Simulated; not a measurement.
Geometry relaxation, with input and output: SiO2 (part 2 of 2)

SiO2 (Cmcm, 6 atoms in the cell); DFT PBE+D3(BJ), scalar-relativistic, plane waves, PAW, no spin polarisation; cutoff 420 eV, 8×8×6 k-mesh, Gaussian smearing of 0.02 eV. The structure was made by a generator, so it may or may not be a known phase.

Geometry of the input (Å; fractional positions):
```
1.4422  -5.7794  0.0000
1.4422  5.7794  0.0000
0.0000  0.0000  3.5603
Si 0.9079  0.0921  0.7500
Si 0.0921  0.9079  0.2500
O  0.9419  0.0581  0.2500
O  0.3391  0.6609  0.7500
O  0.0581  0.9419  0.7500
O  0.6609  0.3391  0.2500
```

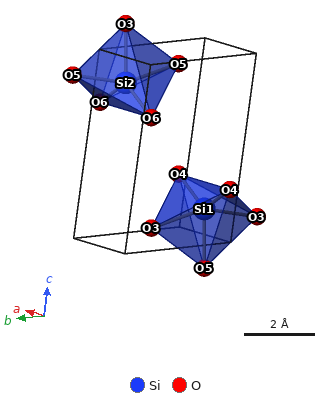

**Figure 1.** The geometry at step 4 of the log (polyhedral view of the reduced cell, seen at an oblique angle; polyhedra are completed across the faces of the cell; atoms are numbered from 1 in the order of the input).

What the program printed, continued
```
relax step   7: F+E_penalty+E_count = -3547.66309345 eV  Δ(F+E_penalty+E_count) = -1.404e-4 eV  max|allowed force component| = 1.899e-3 eV/Å  Δτ_max = 0.0008 Å  P = -0.008 GPa  Ω = 59.254 Å³  energy of the carried Pulay correction = +1.300e-4 eV  (5 SCF iters, dr2 threshold 1.65e-8 eV, accepted)
iter 1 solved again at ethr=4.98e-7 eV; its pass at ethr=3.10e-3 eV (dr2=1.59e-4 eV) is discarded
SCF iter   1: F=—  HF=-3547.662884 eV  |F-HF|=—  |Δ(HF+E_count)|=         —  Δρ=1.40e-5  dr2=4.04e-8  ethr=4.98e-7  ⟨swp⟩=3.0  Hψ=15943  notcnv=0
eigensolver tolerance schedule: the retry pair's looser diagonalisation over-reported the residual by 3943.32 of it (diagonalisation noise at 1.73 of the residual, at the tolerance the schedule requests for it); recorded, not acted on — ethr = c·dr2/N_el stays at c = 1.0e-1
SCF iter   2: F=—  HF=-3547.662994 eV  |F-HF|=—  |Δ(HF+E_count)|=   1.10e-4  Δρ=8.90e-6  dr2=2.92e-8  ethr=1.26e-10  ⟨swp⟩=3.0  Hψ=4509  notcnv=0
SCF iter   3: F=—  HF=-3547.662994 eV  |F-HF|=—  |Δ(HF+E_count)|=   2.23e-9  Δρ=5.75e-6  dr2=6.32e-9  ethr=9.13e-11  ⟨swp⟩=2.6  Hψ=2654  notcnv=0
SCF iter   4: F=—  HF=-3547.662994 eV  |F-HF|=—  |Δ(HF+E_count)|=   2.41e-9  Δρ=3.68e-6  dr2=2.91e-9  ethr=1.98e-11  ⟨swp⟩=1.1  Hψ=1966  notcnv=0
SCF iter   5: F=—  HF=-3547.662994 eV  |F-HF|=—  |Δ(HF+E_count)|=   1.65e-9  Δρ=5.99e-7  dr2=1.14e-10  ethr=9.10e-12  ⟨swp⟩=2.8  Hψ=3168  notcnv=0
SCF iter   6: F=-3547.662994 eV  HF=-3547.662994 eV  |F-HF|=9.09e-13  |Δ(HF+E_count)|=  9.09e-13  Δρ=9.19e-8  dr2=1.96e-12  ethr=1.00e-12  ⟨swp⟩=6.5  Hψ=8956  notcnv=0
SCF 8 converged in 6 iterations: F = -3547.662994 eV  dr2 = 1.96e-12
relax step   8: F+E_penalty+E_count = -3547.66299379 eV  Δ(F+E_penalty+E_count) = +9.966e-5 eV  max|allowed force component| = 1.913e-3 eV/Å  Δτ_max = 0.0000 Å  P = -0.010 GPa  Ω = 59.254 Å³  stress off target by 2.40e-2 GPa  SCF on the basis re-selected at this cell (its energy is not comparable with the rows above)  (6 SCF iters)
```

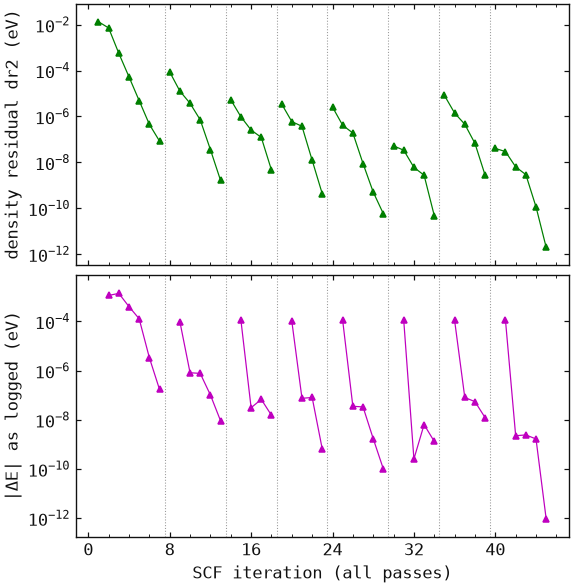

**Figure 2.** Convergence of the self-consistent field: density residual dr2 and size of the energy change against the SCF iteration. The dotted lines part the SCF passes of the relaxation: geometry steps, rejected trials and re-solves on a re-selected basis. The 8 passes take 5 to 7 iterations each, 45 in all.

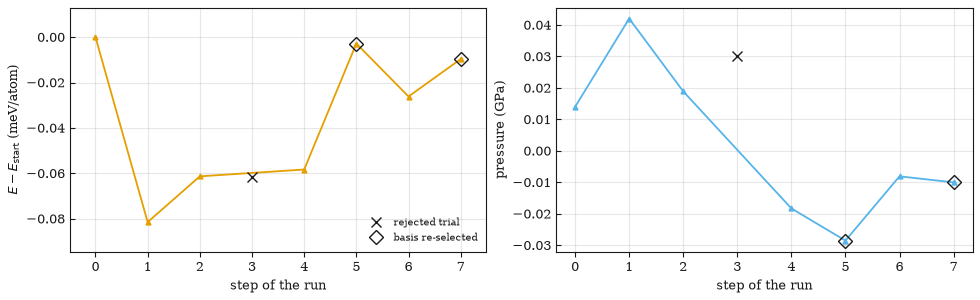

**Figure 3.** Progress of the relaxation, step by step (the first geometry is step 0 here and step 1 in the log). After 5 geometry steps the energy has fallen by next to nothing (0.0 meV per atom). The largest force component goes from 0.015 to 0.0019 eV/Å. Pressure: 0.01 GPa at the start and −0.01 GPa at the end. The line search rejected the trial step at point 3 (counted from 0) and went back. 1 further SCF at an unchanged geometry re-selected the plane-wave basis for the new cell. The atoms keep their places relative to the cell (all moves are under 0.005 Å). Cell: a stays at 2.884 Å, b 11.559 → 11.541 Å (−0.2 %), c 3.560 → 3.561 Å (0.0 %). Volume −0.2 %. The space group stays Cmcm (No. 63). The energy change given includes the shifts at the re-selections in mid-walk, which come without any move. A last SCF at the same geometry on a re-selected plane-wave basis shifts the energy by +0.0 meV per atom.

```
basis re-selected at this cell: Δ(F+E_penalty+E_count) = +9.966e-5 eV, ΔP = -0.002 GPa vs the last step (what re-selecting the basis moved, of the pressure what is left beyond the Pulay correction that the steps carried, after the strain that the cell walked since its last selection, with what the two solves' SCF thresholds leave and, on support functions, any second-order correction that the steps lacked; it is no measure of the basis error at this ecutwfc). This SCF's stress stands 2.40e-2 GPa from its target on what of the cell is left free (relax.cell.stress_tol is 5.00e-2 GPa) and its largest allowed force component is 1.91e-3 eV/Å (relax.f_tol is 1.00e-2 eV/Å): within both
SCF converged after 6 iterations
Free energy (F): -3547.662994 eV
Harris-Foulkes:  -3547.662994 eV  (|F-HF|=9.09e-13)
Internal energy: -3547.662994 eV  (E = F + TS)
E sigma→0 (E₀):  -3547.662994 eV
Fermi energy:    8.607972 eV
--- Per-component energies (eV) ---
  E_band       = -41.920464
  E_kinetic    = 807.034650
  E_local      = -1643.812310  (includes V_loc(G=0)·N_el)
  E_nonlocal   = 237.819513
  E_hartree    = 592.709144
  E_xc         = -410.052505
  E_vxc        = -476.656056  (∫ρ·V_xc dr)
  E_paw        = -1661.068158  (= ΣΔE_a)
  E_vpaw       = -151.734704  (= ΣTr[D̂ρ^β])
  E_aug_tail   = 0.010197  (compensation charges beyond the density's cutoff)
  E_ewald      = -1469.170913
  E_disp       = -1.132612  (pairwise vdW)
  E_smearing   = -0.000000  (= −TS)
  E_closure    = 0.000000  (closes the sum)
  Σ components = -3547.662994   (vs F -3547.662994, Δ=0.00e0)
--- Forces (eV/Å), atoms counted from 1 ---
  atom   1  Si     0.00000000    -0.00151286    -0.00000000
  atom   2  Si     0.00000000     0.00151286     0.00000000
  atom   3  O      0.00000000    -0.00191321    -0.00000000
  atom   4  O      0.00000000     0.00048322     0.00000000
  atom   5  O      0.00000000     0.00191321     0.00000000
  atom   6  O      0.00000000    -0.00048322    -0.00000000
  max |Σ_I F_I| component: 3.79e-19 eV/Å
--- Stress (GPa, compression-positive) ---
       -0.002265       0.000000      -0.000000
        0.000000      -0.024026      -0.000000
       -0.000000      -0.000000      -0.003765
  P = ⅓ Tr σ = -0.0100 GPa (-0.100 kbar)
--- Band table (eV; the first three rows and the last of 84) ---
  k-point 0: bands = ["-14.8938", "-12.7700", "-11.8059", "-10.6123", "-1.8713", "0.7579", "0.7869", "1.2392", "1.4074", "1.5841", "2.8709", "4.3506", "4.5263", "4.5741", "5.9148", "5.9707", "11.2452", "13.6451", "14.6285", "14.7904", "18.6770", "19.5492"]
  k-point 1: bands = ["-14.6842", "-12.6888", "-11.8339", "-11.0148", "-1.8572", "-0.2560", "1.0055", "1.3147", "1.4516", "2.7132", "2.9776", "4.3608", "4.3710", "4.8989", "5.4080", "5.7121", "11.9120", "13.3824", "14.7914", "14.8780", "18.8849", "19.2234"]
  k-point 2: bands = ["-14.0790", "-12.5262", "-11.9361", "-11.9251", "-1.8569", "-1.2270", "1.4778", "1.5439", "1.6330", "3.1827", "3.6501", "4.1295", "4.4471", "4.7234", "5.2265", "5.3631", "13.0094", "13.0958", "14.7487", "15.4937", "18.6239", "18.7063"]
  k-point 83: bands = ["-13.1238", "-13.1238", "-12.1815", "-12.1815", "-1.5170", "-1.5170", "1.5753", "1.5753", "2.0699", "2.0699", "3.9521", "3.9521", "4.7425", "4.7425", "5.3696", "5.3696", "13.3588", "13.3588", "15.7421", "15.7421", "17.8958", "17.8958"]
--- Relaxed structure (6 steps of the walk, 5 accepted, 2 SCFs on fresh bases) ---
  F+E_penalty+E_count = -3547.66299379 eV   max|allowed force component| = 1.913e-3 eV/Å   (the final SCF, on the basis selected at the relaxed cell)
  cell:  # Å, volume = 59.2543 Å³
    - [1.4419609928968042, -5.77035922617674, 0.0]
    - [1.4419609928968042, 5.77035922617674, 0.0]
    - [0.0, 0.0, 3.5606838498622126]
  atoms:
    - { symbol: Si, position: [0.9077495088123833, 0.09225049118761669, 0.75] }
    - { symbol: Si, position: [0.09225049118761669, 0.9077495088123833, 0.25] }
    - { symbol: O, position: [0.9418019198210393, 0.058198080178960665, 0.25] }
    - { symbol: O, position: [0.338744321544303, 0.661255678455697, 0.75] }
    - { symbol: O, position: [0.058198080178960665, 0.9418019198210393, 0.75] }
    - { symbol: O, position: [0.661255678455697, 0.338744321544303, 0.25] }
```

Trajectory as extended XYZ (Å, eV, eV/Å), 8 frames, from step=1 to step=8
```
6
Lattice="1.4422 -5.7794 0.0000 1.4422 5.7794 0.0000 0.0000 0.0000 3.5603" Properties=species:S:1:pos:R:3:forces:R:3 step=1 energy=-3547.66294 pressure_GPa=0.01
Si    1.4422   -4.7149    2.6702    0.0000  -0.0056   0.0000
Si    1.4422    4.7149    0.8901    0.0000   0.0056   0.0000
O     1.4422   -5.1078    0.8901    0.0000   0.0034   0.0000
O     1.4422    1.8602    2.6702    0.0000   0.0149   0.0000
O     1.4422    5.1078    2.6702    0.0000  -0.0034   0.0000
O     1.4422   -1.8602    0.8901    0.0000  -0.0149   0.0000
6
Lattice="1.4421 -5.7705 0.0000 1.4421 5.7705 0.0000 0.0000 0.0000 3.5602" Properties=species:S:1:pos:R:3:forces:R:3 step=2 energy=-3547.66343 pressure_GPa=0.04
Si    1.4421   -4.7058    2.6702    0.0000  -0.0050   0.0000
Si    1.4421    4.7058    0.8901    0.0000   0.0050   0.0000
O     1.4421   -5.0988    0.8901    0.0000   0.0014   0.0000
O     1.4421    1.8605    2.6702    0.0000   0.0071   0.0000
O     1.4421    5.0988    2.6702    0.0000  -0.0014   0.0000
O     1.4421   -1.8605    0.8901    0.0000  -0.0071   0.0000
6
Lattice="1.4421 -5.7730 0.0000 1.4421 5.7730 0.0000 0.0000 0.0000 3.5602" Properties=species:S:1:pos:R:3:forces:R:3 step=3 energy=-3547.66330 pressure_GPa=0.02
Si    1.4421   -4.7083    2.6702    0.0000  -0.0034   0.0000
Si    1.4421    4.7083    0.8901    0.0000   0.0034   0.0000
O     1.4421   -5.1014    0.8901    0.0000   0.0012   0.0000
O     1.4421    1.8607    2.6702    0.0000   0.0061   0.0000
O     1.4421    5.1014    2.6702    0.0000  -0.0012   0.0000
O     1.4421   -1.8607    0.8901    0.0000  -0.0061   0.0000
6
Lattice="1.4418 -5.7755 0.0000 1.4418 5.7755 0.0000 0.0000 0.0000 3.5593" Properties=species:S:1:pos:R:3:forces:R:3 step=4 energy=-3547.66331 pressure_GPa=0.03 accepted=F
Si    1.4418   -4.7101    2.6695    0.0000  -0.0132   0.0000
Si    1.4418    4.7101    0.8898    0.0000   0.0132   0.0000
O     1.4418   -5.1041    0.8898    0.0000   0.0038   0.0000
O     1.4418    1.8618    2.6695    0.0000   0.0045   0.0000
O     1.4418    5.1041    2.6695    0.0000  -0.0038   0.0000
O     1.4418   -1.8618    0.8898    0.0000  -0.0045   0.0000
6
Lattice="1.4421 -5.7742 0.0000 1.4421 5.7742 0.0000 0.0000 0.0000 3.5598" Properties=species:S:1:pos:R:3:forces:R:3 step=5 energy=-3547.66329 pressure_GPa=-0.02
Si    1.4421   -4.7093    2.6699    0.0000   0.0019   0.0000
Si    1.4421    4.7093    0.8900    0.0000  -0.0019   0.0000
O     1.4421   -5.1025    0.8900    0.0000  -0.0010   0.0000
O     1.4421    1.8614    2.6699    0.0000  -0.0028   0.0000
O     1.4421    5.1025    2.6699    0.0000   0.0010   0.0000
O     1.4421   -1.8614    0.8900    0.0000   0.0028   0.0000
6
Lattice="1.4421 -5.7742 0.0000 1.4421 5.7742 0.0000 0.0000 0.0000 3.5598" Properties=species:S:1:pos:R:3:forces:R:3 step=6 energy=-3547.66295 pressure_GPa=-0.03
Si    1.4421   -4.7093    2.6699    0.0000   0.0019   0.0000
Si    1.4421    4.7093    0.8900    0.0000  -0.0019   0.0000
O     1.4421   -5.1025    0.8900    0.0000  -0.0011   0.0000
O     1.4421    1.8614    2.6699    0.0000  -0.0028   0.0000
O     1.4421    5.1025    2.6699    0.0000   0.0011   0.0000
O     1.4421   -1.8614    0.8900    0.0000   0.0028   0.0000
6
Lattice="1.4420 -5.7704 0.0000 1.4420 5.7704 0.0000 0.0000 0.0000 3.5607" Properties=species:S:1:pos:R:3:forces:R:3 step=7 energy=-3547.66309 pressure_GPa=-0.01
Si    1.4420   -4.7057    2.6705    0.0000  -0.0015   0.0000
Si    1.4420    4.7057    0.8902    0.0000   0.0015   0.0000
O     1.4420   -5.0987    0.8902    0.0000  -0.0019   0.0000
O     1.4420    1.8610    2.6705    0.0000   0.0005   0.0000
O     1.4420    5.0987    2.6705    0.0000   0.0019   0.0000
O     1.4420   -1.8610    0.8902    0.0000  -0.0005   0.0000
6
Lattice="1.4420 -5.7704 0.0000 1.4420 5.7704 0.0000 0.0000 0.0000 3.5607" Properties=species:S:1:pos:R:3:forces:R:3 step=8 energy=-3547.66299 pressure_GPa=-0.01
Si    1.4420   -4.7057    2.6705    0.0000  -0.0015   0.0000
Si    1.4420    4.7057    0.8902    0.0000   0.0015   0.0000
O     1.4420   -5.0987    0.8902    0.0000  -0.0019   0.0000
O     1.4420    1.8610    2.6705    0.0000   0.0005   0.0000
O     1.4420    5.0987    2.6705    0.0000   0.0019   0.0000
O     1.4420   -1.8610    0.8902    0.0000  -0.0005   0.0000
```

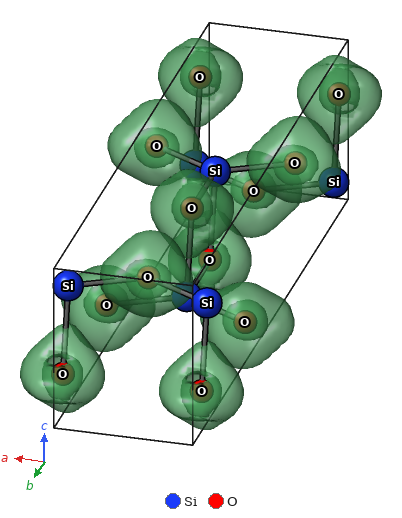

**Figure 4.** Isosurface of the ELF at 0.75 (green), seen at an oblique angle. Core shells and regions of very low density are left out. Sticks mark near contacts. The outline is the cell set on symmetry axes. Along the contacts the grid gives the following. Si–O (1.65 Å): the ELF peaks at about 0.85 between the atoms (a polar covalent bond). Si–O (1.74 Å): the ELF peaks at about 0.85 between the atoms, which marks a polar covalent bond. Core electrons are frozen (PAW), so the fields are smoothed inside the atomic spheres.

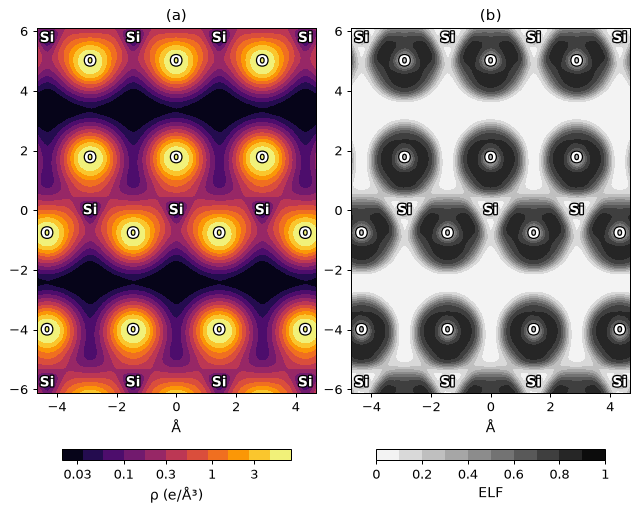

**Figure 5.** (a) valence electron density; (b) electron localisation function on the (001) plane of the conventional cell. The plane passes through Si and O nuclei. Si–O (1.65 Å): ρ is about 1.2 e/Å³ halfway; the ELF peaks at about 0.85 between the atoms, which marks a polar covalent bond. Si–O (1.74 Å): the density is about 1 e/Å³ at the midpoint; the ELF peaks at about 0.85 between the atoms (a polar covalent bond). Away from the nuclei the density in this plane falls to 0.02 e/Å³ at its lowest.

Key numbers

| quantity | value |
| --- | --- |
| outcome | converged |
| space group (tolerance 0.01 Å) | Cmcm (63) |
| electrons treated | 32 |
| free energy | −3547.6630 eV |
| Fermi energy | 8.608 eV |
| gap on the k-point mesh | 5.27 eV |
| pressure | −0.01 GPa |
| final volume | 59.25 Å³ |
| largest force (length of the vector) at the end | 0.002 eV/Å |
| final cell | a = 5.948 Å, b = 5.948 Å, c = 3.561 Å, α = 90.00°, β = 90.00°, γ = 151.94° |
| hardware | 1 thread of Intel Xeon @ 2.50GHz (Skylake/Cascade Lake), 96 GiB of memory available, shared host |
| wall time | 49 s |
| peak memory | 0.44 GiB |
